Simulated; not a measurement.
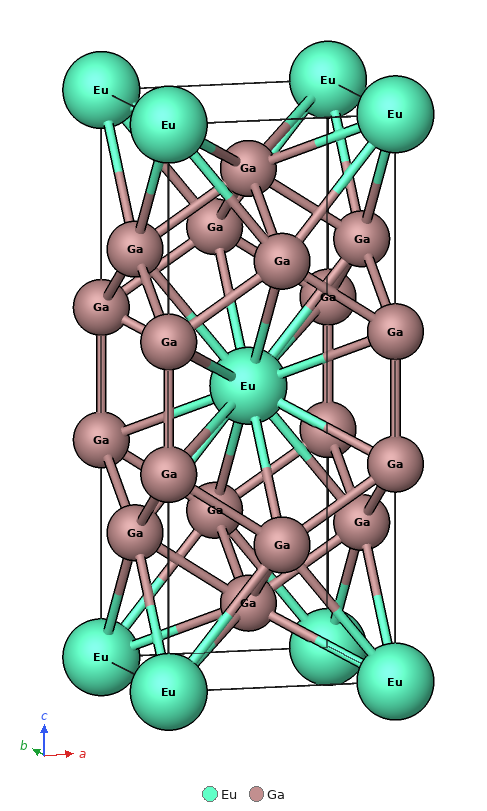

This ball-and-stick model is shown slightly off an axis. The parallelepiped is the conventional unit cell.

EuGa$_{4}$, space group I4/mmm (No. 139), a = 4.441 Å, b = 4.441 Å, c = 10.778 Å, α = 90.00°, β = 90.00°, γ = 90.00°. Source of the structure: a structure type known for this compound. Earlier steps of the study, as a rule a relaxation of our own, may have changed the cell and positions, so they can lie some per cent off the listed ones. A calculation with the program used it as input.

This one geometry was computed with an electronic-structure code (DFT, plane waves, PAW) at five levels of theory: PBE+U (U_eff = 6.00 eV on Eu f), PBE+U (U_eff = 2.00 eV on Eu f), PBE+U with spin-orbit coupling (U_eff = 6.00 eV on Eu f), PBE+U (U_eff = 3.00 eV on Eu f) and PBE+U (U_eff = 5.00 eV on Eu f).

**How does the band gap change with the level of theory?**

All levels give a metal.

**Collect the results in a table.**

| level | cutoff (eV) | k-mesh of the run's cell | gap (eV) | pressure (GPa) | absolute moment (μB/atom) |
| --- | --- | --- | --- | --- | --- |
| PBE+U (U_eff = 6.00 eV on Eu f) | 420 | 8×8×8 | metal | 0.0 | 1.44 |
| PBE+U (U_eff = 2.00 eV on Eu f) | 420 | 8×8×8 | metal | -0.6 | 1.43 |
| PBE+U with spin-orbit coupling (U_eff = 6.00 eV on Eu f) | 420 | 8×8×8 | metal | -0.1 | 1.43 |
| PBE+U (U_eff = 3.00 eV on Eu f) | 420 | 8×8×8 | metal | -0.4 | 1.44 |
| PBE+U (U_eff = 5.00 eV on Eu f) | 420 | 8×8×8 | metal | -0.1 | 1.44 |

Gaps are taken on the k-mesh, the band path or extra points of each run.

Timing: 5 timed runs behind this (inputs of 5 atoms) took 11 to 81 s of wall time each (median 18 s), on 4 threads of Arm Neoverse V2. For example: PBE+U single point (3 runs), 11 to 18 s each; PBE+U single point with spin-orbit coupling, 81 s. The times give a sense of scale, and aren't a controlled comparison. The hosts were shared with other jobs. The program was a development build.
